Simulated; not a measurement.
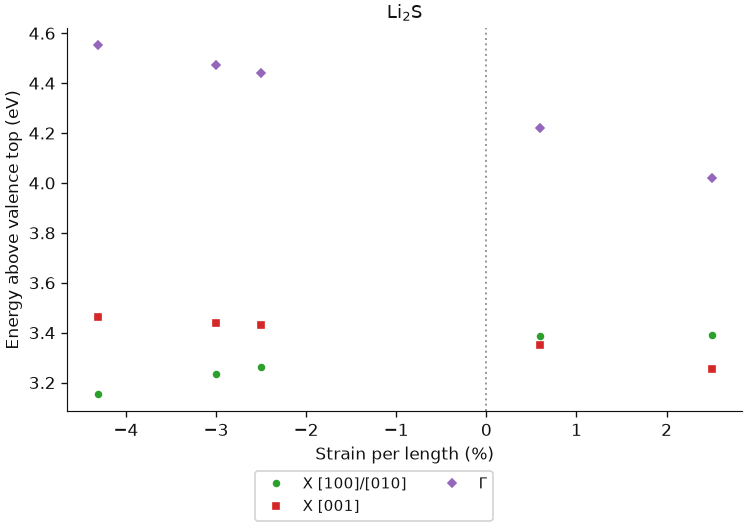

Lowest conduction level at each named k point, counted from the valence-band top at Γ. One run is left out (dotted line).

System: antifluorite-type Li2S, space group Fm-3m, 3 atoms in the primitive cell, relaxed with r2SCAN; unstrained, cubic a = 5.691 Å. The cell is strained biaxially in the xy plane; the length along z is relaxed again with r2SCAN. Points keep the names of the unstrained cell; those that the strain makes unlike carry their directions on the cubic axes x, y, z. Method: PBE, built-in PAW set, no spin polarisation, no spin-orbit coupling, 8×8×8 k mesh, 420 eV cutoff, Fermi-Dirac smearing of 0.02 eV.

| strain | X [100]/[010] (eV) | X [001] (eV) | Γ (eV) |
| --- | --- | --- | --- |
| −4.31 % | 3.15 | 3.46 | 4.55 |
| −3 % | 3.23 | 3.44 | 4.47 |
| −2.5 % | 3.26 | 3.43 | 4.44 |
| +0.6 % | 3.39 | 3.35 | 4.22 |
| +2.5 % | 3.39 | 3.25 | 4.02 |

Fill in the row for 0 %.

Fits through the other points give 3.37 eV at X [100]/[010], 3.37 eV at X [001] and 4.26 eV at Γ (parabolas). The run itself gives 3.39, 3.39 and 4.29 eV, within 0.03 eV of the estimates.

How does the strain split the X points of the conduction band?

Unstrained, the X points are equivalent. At −4.31 % the lowest conduction level is 3.15 eV at X [100]/[010] and 3.46 eV at X [001] above the valence top, a splitting of 0.31 eV, or 72 meV for each 1 % of strain on average.

The strain splits the threefold valence top at Γ, and levels count from its highest part. LDA, GGA and most meta-GGA functionals understate gaps. The cell was built by a generator and needn't be a form met in nature.

Cost: 6 timed runs behind this (PBE single point; inputs of 3 atoms) needed 0.42 to 3.7 s of wall time each (median 0.94 s), on 2 to 4 threads of Arm Neoverse V1 or Arm Neoverse V2 (where recorded). Launch command of the longest: `dft run input.yaml --threads 4 --pin off --max-ram 3686MiB --backend cpu --events-out ev --progress --plain --runs-dir out`. Some hosts were shared with other jobs. The program was a development build.
